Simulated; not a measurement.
Given this structure, coordinates from a relaxation with DFT, RPBE, plane waves (420 eV) with PAW, scalar-relativistic; the starting structure was generated, so it need not be a known form of this composition, written in its standard cell:

```cif
data_structure
_symmetry_space_group_name_H-M 'C2/c'
_symmetry_Int_Tables_number 15
_cell_length_a 3.2144
_cell_length_b 12.8104
_cell_length_c 5.3904
_cell_angle_alpha 90.000
_cell_angle_beta 90.690
_cell_angle_gamma 90.000
_cell_volume 221.95
loop_
_atom_site_label
_atom_site_type_symbol
_atom_site_symmetry_multiplicity
_atom_site_Wyckoff_symbol
_atom_site_fract_x
_atom_site_fract_y
_atom_site_fract_z
_atom_site_occupancy
Te1 Te 4 e 0.50000 0.54630 0.75000 1
```

Predict the [101] zone-axis pattern (80 kV, kinematic, B = 0.5 Å²).

Answer. The spots form a centred rectangular net whose two shortest vectors correspond to d = 6.41 Å and 2.71 Å, 77.8° apart. They are 0 2 0 and 1 1 -1. The pattern has symmetry 2mm. The lattice centring (C) removes all reflections that break h + k = 2n; reflections such as 1 -11 -1, 1 11 -1 are allowed by the space group alone, but for these atoms absent or too weak to see.

Strongest reflections with d > 0.89 Å, one of each family (|F|² from tabulated Gaussian fits of the electron scattering factors, times a small damping for the curvature of the Ewald sphere):

| hkl | d (Å) | I (strongest = 100) |
| --- | --- | --- |
| 0 2 0 | 6.405 | 100 |
| 1 5 -1 | 1.883 | 32 |
| 1 3 -1 | 2.327 | 29 |
| 1 7 -1 | 1.528 | 16 |
| 2 0 -2 | 1.388 | 16 |
| 0 4 0 | 3.203 | 13 |

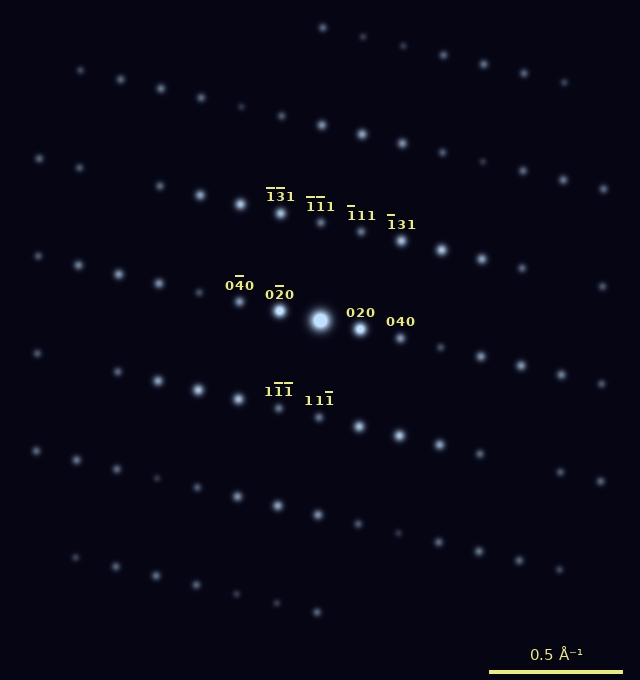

Calculated pattern, seen from the source side with [101] pointing towards the source.

The RPBE relaxation behind this (2 atoms in its input) took 6.5 min (wall time) on 2 threads of Arm Neoverse V1. The host was shared with other jobs. The program was a development build.
